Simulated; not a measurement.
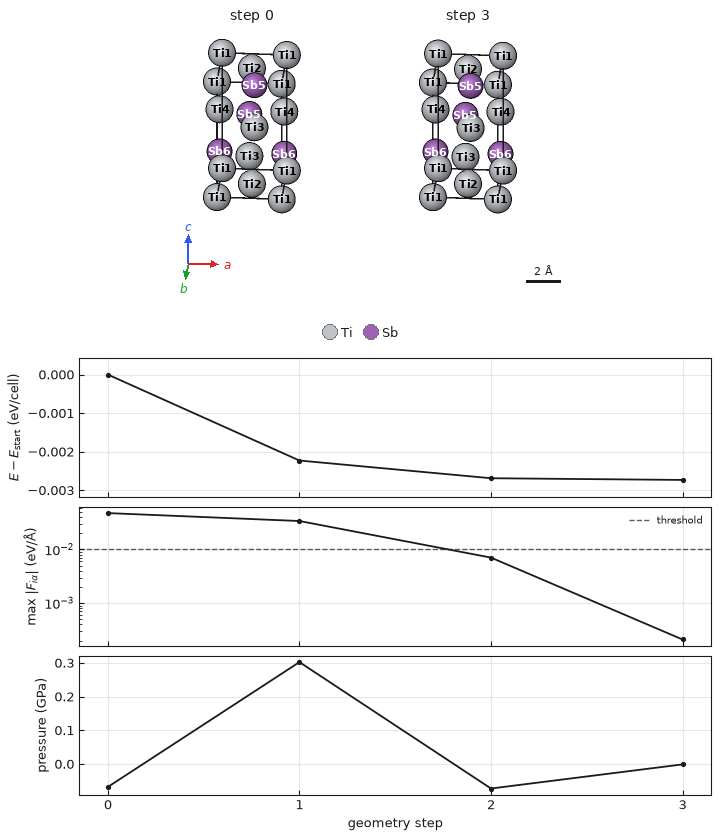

First and last geometry of a relaxation of crystalline Ti2Sb (built on the random type), with the history of the run. The picture is a spheres-only view of the cell of the calculation, seen from a free direction.

These are results of DFT PBE, scalar-relativistic, plane waves, PAW; settings changed, not measurements.

Input file:
```yaml
crystal:
  lattice:
    - [3.8538386716, 0.0, 0.0]
    - [0.0, 3.8538386716, 0.0]
    - [0.0, 0.0, 7.6506825919]
  atoms:
    - { symbol: Ti, position: [0.0, 0.0, 0.0] }
    - { symbol: Ti, position: [0.5, 0.5, 0.0] }
    - { symbol: Ti, position: [0.5, 0.0, 0.3646278191] }
    - { symbol: Ti, position: [0.0, 0.5, 0.6353721809] }
    - { symbol: Sb, position: [0.5, 0.0, 0.7293942841] }
    - { symbol: Sb, position: [0.0, 0.5, 0.2706057159] }
basis:
  ecutwfc: 420
kpoints:
  mp_grid: { grid: [10, 10, 6] }
hamiltonian:
  xc: pbe
scf:
  occupations: { method: gaussian, width: 0.1 }
  algorithm: direct_min
  lower_state_search: light
output:
  forces: true
  eigenvalues: true
  stress: true
relax:
  adjacent_minimum: "off"
  f_tol: 0.01
  max_steps: 80
  cell: { stress_tol: 0.05 }
```

Launched with:
```bash
dft run input.yaml --threads 1 --pin off --max-ram 2560MiB --backend cpu --events-out ev --progress --plain --runs-dir out
```

Did the run converge, and what did it change?

Answer. The run was cut off at its time limit before it had confirmed the relaxation, so the last structure need not be the relaxed one. After 3 geometry steps the energy has fallen by 2.7 meV per cell of the calculation. The largest force component goes from 0.048 to 0.00021 eV/Å. Pressure: −0.07 GPa at the start and 0.00 GPa at the end. The largest moves relative to the cell, 0.023 Å, are those of Ti3 and Ti4. Ti3 goes along −c. Largest moves by element: Ti 0.023 Å, Sb 0.010 Å. The drawn cell changes at constant volume: a = b 3.854 → 3.867 Å (+0.4 %), c 7.651 → 7.597 Å (−0.7 %). Near-neighbour distances that change, for instance: Ti1–Ti2 2.725 → 2.735 Å, Ti3–Sb5 2.791 → 2.784 Å. The space group stays P4/nmm (No. 129).

| step | E − E(0), meV/atom | largest force component, eV/Å | pressure, GPa | volume, Å³/atom |
| --- | --- | --- | --- | --- |
| 0 | 0.00 | 0.0478 | -0.07 | 18.938 |
| 1 | -0.37 | 0.0340 | 0.30 | 18.887 |
| 2 | -0.45 | 0.0071 | -0.07 | 18.951 |
| 3 | -0.46 | 0.0002 | 0.00 | 18.938 |

The run behind this (6 atoms in its input) was stopped at its time limit after 6.8 min of wall time on one thread of Arm Neoverse V2, with a peak memory of 1.3 GiB. The host was shared with other jobs. The program was a development build.
